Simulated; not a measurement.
**Geometry relaxation, with input and output: MgO (part 2 of 3)**

MgO (P6₃/mmc, 20 atoms in the cell); DFT PBEsol, scalar-relativistic, plane waves, PAW, no spin polarisation; cutoff 420 eV, 12×12×2 k-mesh, Gaussian smearing of 0.02 eV. The structure was built on a prototype by a generator; it need not be a known phase. It belongs to a series of runs on one base structure; here: stacking ABABCBABAC.

Geometry of the input (Å; fractional positions):
```
2.9799  0.0000  0.0000
-1.4900  2.5807  0.0000
0.0000  0.0000  24.3311
Mg 0.0000  0.0000  0.0000
O  0.6667  0.3333  0.0500
Mg 0.3333  0.6667  0.1000
O  0.6667  0.3333  0.1500
Mg 0.0000  0.0000  0.2000
O  0.6667  0.3333  0.2500
Mg 0.3333  0.6667  0.3000
O  0.0000  0.0000  0.3500
Mg 0.6667  0.3333  0.4000
O  0.0000  0.0000  0.4500
Mg 0.3333  0.6667  0.5000
O  0.6667  0.3333  0.5500
Mg 0.0000  0.0000  0.6000
O  0.6667  0.3333  0.6500
Mg 0.3333  0.6667  0.7000
O  0.6667  0.3333  0.7500
Mg 0.0000  0.0000  0.8000
O  0.3333  0.6667  0.8500
Mg 0.6667  0.3333  0.9000
O  0.3333  0.6667  0.9500
```

## Log, continued
```
relax step   7: F+E_penalty+E_count = -24755.83761482 eV  Δ(F+E_penalty+E_count) = +7.229e-4 eV  max|allowed force component| = 3.553e-3 eV/Å  Δτ_max = 0.0008 Å  P = -0.031 GPa  Ω = 190.868 Å³  energy of the carried Pulay correction = -1.254e-3 eV  (6 SCF iters, dr2 threshold 9.71e-7 eV, accepted)
iter 1 solved again at ethr=2.19e-8 eV; its pass at ethr=3.10e-3 eV (dr2=3.50e-5 eV) is discarded
SCF iter   1: F=—  HF=-24755.838661 eV  |F-HF|=—  |Δ(HF+E_count)|=         —  Δρ=1.49e-5  dr2=6.22e-8  ethr=2.19e-8  ⟨swp⟩=4.1  Hψ=26532  notcnv=0
preconditioner: auto → Resta (q_TF=auto, 2.649 Å⁻¹)  ε∞=3.5  [insulator: Δε(μ)=3.614 eV  Ē_g=15.274 eV  σ=0.020 eV  W_gap=1.00  n_scr=62 (ndim 8)  ℏωp=24.0 eV  f_vac=0.000  D(μ)=0.00/eV (n_scr^D=0)  ε∞_Penn≈3.5]
SCF iter   2: F=—  HF=-24755.838656 eV  |F-HF|=—  |Δ(HF+E_count)|=   5.65e-6  Δρ=7.27e-6  dr2=1.27e-8  ethr=3.89e-11  ⟨swp⟩=2.2  Hψ=6871  notcnv=0
SCF iter   3: F=—  HF=-24755.838656 eV  |F-HF|=—  |Δ(HF+E_count)|=   2.54e-8  Δρ=1.32e-6  dr2=7.63e-10  ethr=7.92e-12  ⟨swp⟩=2.0  Hψ=5320  notcnv=0
iter 4 did not close the SCF: its close was put off for the readings that it lacked (scf_convergence_deferred on its scf_iter line)
SCF iter   4: F=-24755.838656 eV  HF=-24755.838656 eV  |F-HF|=2.91e-11  |Δ(HF+E_count)|=  8.11e-10  Δρ=1.74e-7  dr2=6.83e-11  ethr=1.00e-12  ⟨swp⟩=2.1  Hψ=4615  notcnv=0
iter 5 did not close the SCF: its close was put off for the readings that it lacked (scf_convergence_deferred on its scf_iter line)
SCF iter   5: F=-24755.838656 eV  HF=-24755.838656 eV  |F-HF|=4.00e-11  |Δ(HF+E_count)|=  1.09e-11  Δρ=5.95e-8  dr2=2.30e-11  ethr=1.00e-12  ⟨swp⟩=1.0  Hψ=3800  notcnv=0
iter 6 did not close the SCF: its close was put off for the readings that it lacked (scf_convergence_deferred on its scf_iter line)
SCF iter   6: F=-24755.838656 eV  HF=-24755.838656 eV  |F-HF|=0.00e0  |Δ(HF+E_count)|=  7.28e-12  Δρ=3.54e-8  dr2=1.91e-12  ethr=1.00e-12  ⟨swp⟩=1.0  Hψ=3800  notcnv=0
iter 7 did not close the SCF: its close was put off for the readings that it lacked (scf_convergence_deferred on its scf_iter line)
SCF iter   7: F=-24755.838656 eV  HF=-24755.838656 eV  |F-HF|=7.28e-12  |Δ(HF+E_count)|=    0.00e0  Δρ=1.21e-8  dr2=1.30e-13  ethr=1.00e-12  ⟨swp⟩=1.0  Hψ=3800  notcnv=0
SCF iter   8: F=-24755.838656 eV  HF=-24755.838656 eV  |F-HF|=0.00e0  |Δ(HF+E_count)|=  3.64e-12  Δρ=2.89e-9  dr2=7.59e-15  ethr=1.00e-12  ⟨swp⟩=3.3  Hψ=13584  notcnv=0
SCF 8 converged in 8 iterations: F = -24755.838656 eV  dr2 = 7.59e-15
relax step   8: F+E_penalty+E_count = -24755.83865570 eV  Δ(F+E_penalty+E_count) = -1.041e-3 eV  max|allowed force component| = 3.493e-3 eV/Å  Δτ_max = 0.0000 Å  P = -0.028 GPa  Ω = 190.868 Å³  stress off target by 3.20e-2 GPa  SCF on the basis re-selected at this cell (its energy is not comparable with the rows above)  (8 SCF iters)
```

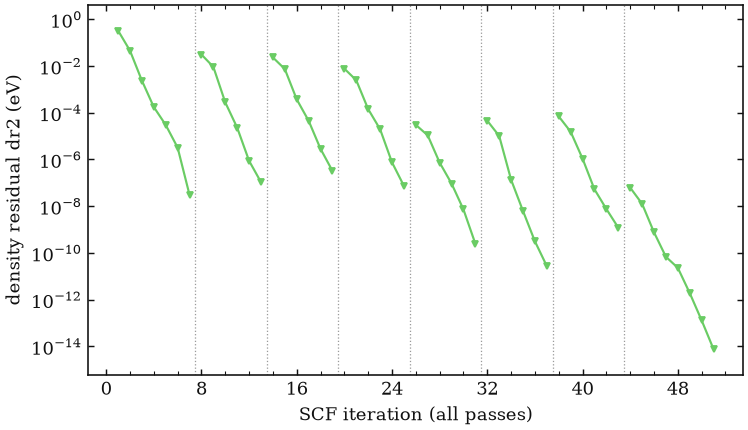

Figure 1. Convergence of the self-consistent field: density residual dr2 against the SCF iteration. The dotted lines part the SCF passes of the relaxation: geometry steps, rejected trials and re-solves on a re-selected basis. The 8 passes take 6 to 8 iterations each, 51 in all.

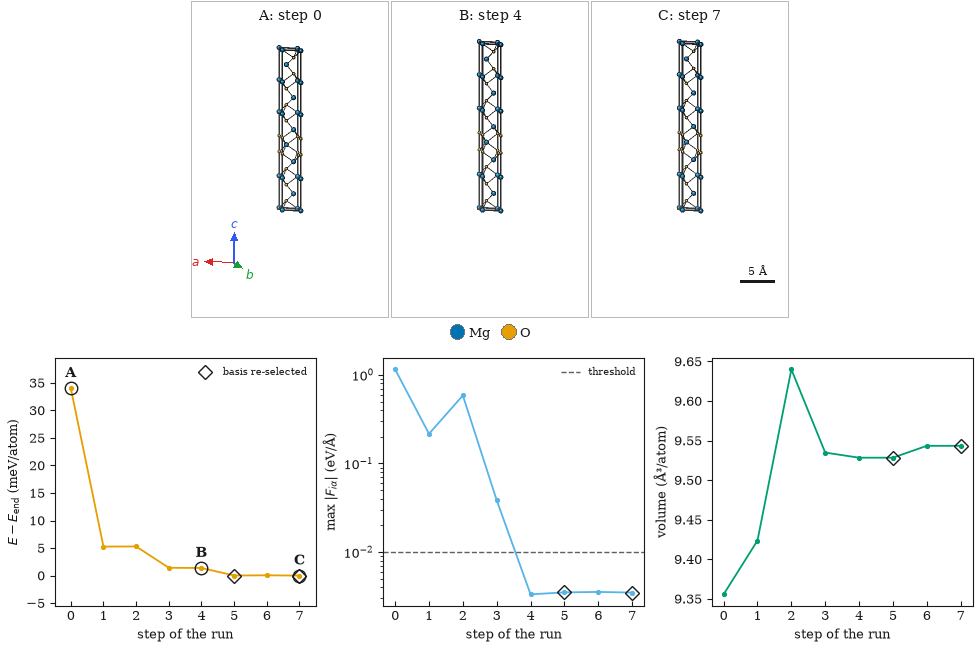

Figure 2. Frames of the relaxation (ball-and-stick view of the cell of the calculation, seen at an oblique angle) above the curves, on which the letters mark them (the first geometry is step 0 here and step 1 in the log).

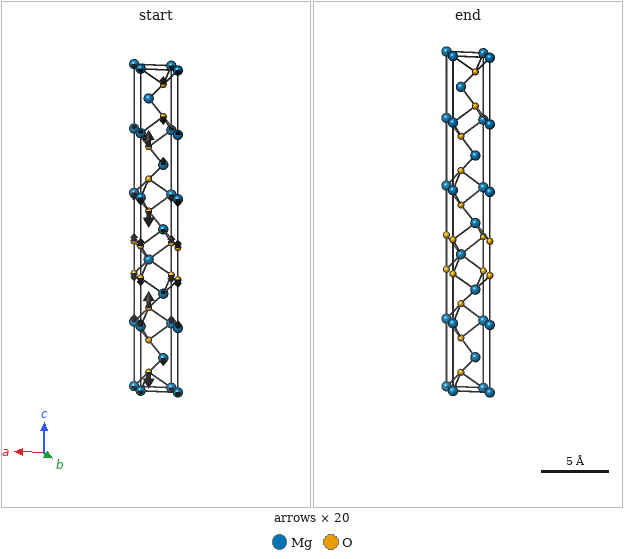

Figure 3. Before (left) and after (right) the relaxation, at one scale (ball-and-stick view of the cell of the calculation, seen at an oblique angle). The black arrows give the displacements (without the part carried along by the change of the cell), magnified 20 times. After 5 geometry steps the energy has fallen by 34.0 meV per atom. The largest force component goes from 1.2 to 0.0035 eV/Å. The pressure goes from 4.21 to −0.03 GPa. The largest moves relative to the cell, 0.064 Å, are those of O2, O6, O12 and O16. Largest moves by element: O 0.064 Å, Mg 0.030 Å. The drawn cell changes as follows: a = b 2.980 → 2.951 Å (−1.0 %), c 24.331 → 25.300 Å (+4.0 %); the volume changes by +2.0 %. Among the contacts that change: Mg13–O14 2.107 → 2.140 Å, Mg11–O12 2.107 → 2.094 Å. Among the angles that change: O4–Mg5–O6 70.5° → 74.5°, Mg5–O6–Mg5 90.0° → 87.1°, O4–Mg5–O4 90.0° → 87.2°. The space group stays P6_3/mmc (No. 194). The energy change given includes the shifts at the re-selections in mid-walk, which come without any move. A last SCF at the same geometry on a re-selected plane-wave basis shifts the energy by −0.1 meV per atom. (Atoms are counted from 1 in the order of the input.)

```
basis re-selected at this cell: Δ(F+E_penalty+E_count) = -1.041e-3 eV, ΔP = +0.003 GPa vs the last step (what re-selecting the basis moved, of the pressure what is left beyond the Pulay correction that the steps carried, after the strain that the cell walked since its last selection, with what the two solves' SCF thresholds leave and, on support functions, any second-order correction that the steps lacked; it is no measure of the basis error at this ecutwfc). This SCF's stress stands 3.20e-2 GPa from its target on what of the cell is left free (relax.cell.stress_tol is 5.00e-2 GPa) and its largest allowed force component is 3.49e-3 eV/Å (relax.f_tol is 1.00e-2 eV/Å): within both
SCF converged after 8 iterations
Free energy (F): -24755.838656 eV
Harris-Foulkes:  -24755.838656 eV  (|F-HF|=0.00e0)
Internal energy: -24755.838656 eV  (E = F + TS)
E sigma→0 (E₀):  -24755.838656 eV
Fermi energy:    9.920227 eV
--- Per-component energies (eV) ---
  E_band       = -2955.418418
  E_kinetic    = 2547.128237
  E_local      = -16196.170568  (includes V_loc(G=0)·N_el)
  E_nonlocal   = 1437.834862
  E_hartree    = 5603.685903
  E_xc         = -1037.916768
  E_vxc        = -1337.306536  (∫ρ·V_xc dr)
  E_paw        = -4331.351005  (= ΣΔE_a)
  E_vpaw       = -614.301292  (= ΣTr[D̂ρ^β])
  E_aug_tail   = 0.025072  (compensation charges beyond the density's cutoff)
  E_ewald      = -12780.015890
  E_core_change = 0.941502  (= ΣΔE_core)
  E_smearing   = -0.000000  (= −TS)
  E_closure    = -0.000000  (closes the sum)
  Σ components = -24755.838656   (vs F -24755.838656, Δ=0.00e0)
--- Forces (eV/Å), atoms counted from 1 ---
  atom   1  Mg    -0.00000000    -0.00000000     0.00045554
  atom   2  O     -0.00000000    -0.00000000    -0.00349275
  atom   3  Mg     0.00000000    -0.00000000     0.00208652
  atom   4  O     -0.00000000    -0.00000000     0.00000000
  atom   5  Mg    -0.00000000     0.00000000    -0.00208652
  atom   6  O     -0.00000000     0.00000000     0.00349275
  atom   7  Mg     0.00000000     0.00000000    -0.00045554
  atom   8  O     -0.00000000    -0.00000000    -0.00314695
  atom   9  Mg    -0.00000000    -0.00000000    -0.00000000
  atom  10  O     -0.00000000    -0.00000000     0.00314695
  atom  11  Mg    -0.00000000     0.00000000     0.00045554
  atom  12  O      0.00000000     0.00000000    -0.00349275
  atom  13  Mg     0.00000000     0.00000000     0.00208652
  atom  14  O      0.00000000    -0.00000000    -0.00000000
  atom  15  Mg    -0.00000000    -0.00000000    -0.00208652
  atom  16  O      0.00000000    -0.00000000     0.00349275
  atom  17  Mg    -0.00000000    -0.00000000    -0.00045554
  atom  18  O      0.00000000     0.00000000    -0.00314695
  atom  19  Mg     0.00000000     0.00000000     0.00000000
  atom  20  O      0.00000000     0.00000000     0.00314695
  max |Σ_I F_I| component: 2.32e-17 eV/Å
--- Stress (GPa, compression-positive) ---
       -0.032031       0.000000       0.000000
       -0.000000      -0.032031      -0.000000
        0.000000      -0.000000      -0.019407
  P = ⅓ Tr σ = -0.0278 GPa (-0.278 kbar)
--- Band table (eV; the first three rows and the last of 38) ---
  k-point 0: bands = ["-64.4586", "-64.4586", "-64.4561", "-64.4561", "-64.4268", "-64.4268", "-63.8084", "-63.8084", "-63.8084", "-63.8084", "-31.3976", "-31.3976", "-31.3950", "-31.3950", "-31.3950", "-31.3950", "-31.3926", "-31.3926", "-31.3926", "-31.3926", "-31.3667", "-31.3667", "-31.3634", "-31.3634", "-31.3634", "-31.3634", "-31.3525", "-31.3524", "-30.7699", "-30.7699", "-30.7686", "-30.7686", "-30.7310", "-30.7310", "-30.7310", "-30.7310", "-30.7310", "-30.7310", "-30.7310", "-30.7310", "-9.2862", "-9.1831", "-9.1733", "-8.8807", "-8.8806", "-8.4935", "-8.4585", "-8.1221", "-8.0977", "-7.9586", "2.9602", "3.2921", "3.4081", "4.2757", "4.5454", "5.7315", "6.0021", "7.2825", "7.3641", "7.3898", "7.3898", "7.4452", "7.4452", "7.4467", "7.4467", "7.5949", "7.5949", "7.5990", "7.5990", "7.7849", "7.7849", "7.8015", "7.8015", "7.9547", "7.9547", "7.9645", "7.9645", "8.0255", "8.0255", "8.0562", "11.7273", "12.1489", "12.4907", "13.1546", "13.7833", "14.3072", "15.2082", "15.7855", "15.9228", "16.3306", "18.5682", "18.7254", "19.2626", "19.3447", "20.4749", "20.5739", "21.7695", "21.8719", "22.1165", "22.1290"]
  k-point 1: bands = ["-64.4586", "-64.4586", "-64.4561", "-64.4561", "-64.4268", "-64.4268", "-63.8084", "-63.8084", "-63.8084", "-63.8084", "-31.3976", "-31.3976", "-31.3950", "-31.3950", "-31.3950", "-31.3950", "-31.3926", "-31.3926", "-31.3926", "-31.3926", "-31.3667", "-31.3667", "-31.3634", "-31.3634", "-31.3634", "-31.3634", "-31.3524", "-31.3524", "-30.7699", "-30.7699", "-30.7686", "-30.7686", "-30.7310", "-30.7310", "-30.7310", "-30.7310", "-30.7310", "-30.7310", "-30.7310", "-30.7310", "-9.2588", "-9.2588", "-9.0493", "-9.0493", "-8.6845", "-8.6845", "-8.2767", "-8.2767", "-7.9978", "-7.9978", "3.0576", "3.0576", "3.8058", "3.8058", "5.1118", "5.1118", "6.6330", "6.6330", "7.4041", "7.4041", "7.4041", "7.4041", "7.5120", "7.5120", "7.5120", "7.5120", "7.6935", "7.6935", "7.6935", "7.6935", "7.8507", "7.8507", "7.8851", "7.8851", "7.8851", "7.8851", "8.0084", "8.0084", "8.0084", "8.0084", "11.8825", "11.8825", "12.8420", "12.8420", "14.0636", "14.0636", "15.4451", "15.4451", "16.1962", "16.1962", "18.6432", "18.6432", "19.3073", "19.3073", "20.5248", "20.5248", "21.8175", "21.8175", "22.1263", "22.1263"]
  k-point 2: bands = ["-64.4581", "-64.4581", "-64.4557", "-64.4557", "-64.4264", "-64.4264", "-63.8080", "-63.8080", "-63.8079", "-63.8079", "-31.3998", "-31.3998", "-31.3987", "-31.3987", "-31.3962", "-31.3962", "-31.3946", "-31.3946", "-31.3934", "-31.3934", "-31.3680", "-31.3680", "-31.3661", "-31.3661", "-31.3644", "-31.3644", "-31.3515", "-31.3515", "-30.7689", "-30.7689", "-30.7677", "-30.7677", "-30.7359", "-30.7359", "-30.7359", "-30.7359", "-30.7321", "-30.7321", "-30.7321", "-30.7321", "-9.2195", "-9.1198", "-9.1077", "-8.8256", "-8.8196", "-8.4413", "-8.4138", "-8.0819", "-8.0605", "-7.9242", "3.0536", "3.3733", "3.4930", "4.3174", "4.6064", "5.6849", "6.0059", "6.8464", "6.9740", "7.0974", "7.1932", "7.2832", "7.3374", "7.3559", "7.3929", "7.3943", "7.4348", "7.5419", "7.5422", "7.5474", "7.6171", "7.6598", "7.6748", "7.7318", "7.7501", "7.7612", "7.9027", "7.9130", "7.9735", "8.0962", "12.1769", "12.5268", "12.8600", "13.4362", "14.0684", "14.5259", "15.5065", "16.0606", "16.2188", "16.6624", "18.3617", "18.5593", "19.0938", "19.1821", "20.4119", "20.5248", "21.7942", "21.8746", "22.1993", "22.2338"]
  k-point 37: bands = ["-64.4500", "-64.4500", "-64.4500", "-64.4500", "-64.4195", "-64.4195", "-63.8008", "-63.8008", "-63.8008", "-63.8008", "-31.4490", "-31.4490", "-31.4391", "-31.4391", "-31.4386", "-31.4386", "-31.4386", "-31.4386", "-31.4138", "-31.4138", "-31.4076", "-31.4076", "-31.3661", "-31.3661", "-31.3661", "-31.3661", "-31.3367", "-31.3367", "-30.7811", "-30.7811", "-30.7810", "-30.7810", "-30.7809", "-30.7809", "-30.7808", "-30.7808", "-30.7536", "-30.7536", "-30.7534", "-30.7534", "-7.9741", "-7.9741", "-7.8748", "-7.8748", "-7.6711", "-7.6711", "-7.4516", "-7.4516", "-7.3738", "-7.3738", "4.3329", "4.3329", "4.3847", "4.3847", "4.4505", "4.4505", "4.6060", "4.6060", "4.6609", "4.6609", "4.8667", "4.8667", "5.0199", "5.0199", "5.1424", "5.1424", "5.4886", "5.4886", "5.5029", "5.5029", "5.6760", "5.6760", "5.9379", "5.9379", "6.5990", "6.5990", "7.5146", "7.5146", "7.8731", "7.8731", "15.4551", "15.4551", "15.6046", "15.6046", "15.7681", "15.7681", "18.7878", "18.7878", "18.8739", "18.8739", "19.2231", "19.2231", "19.4156", "19.4156", "19.7012", "19.7012", "19.7014", "19.7014", "19.7165", "19.7165"]
```

Run time: the PBEsol cell relaxation behind this (20 atoms in its input) took 14 min on one thread of AMD EPYC (Zen 3), with a peak memory of 0.79 GiB. Command: `dft run input.yaml --threads 1 --pin off --max-ram 2560MiB --backend cpu --events-out ev --progress --plain --runs-dir out`. The host was shared with other jobs. The program was a development build.
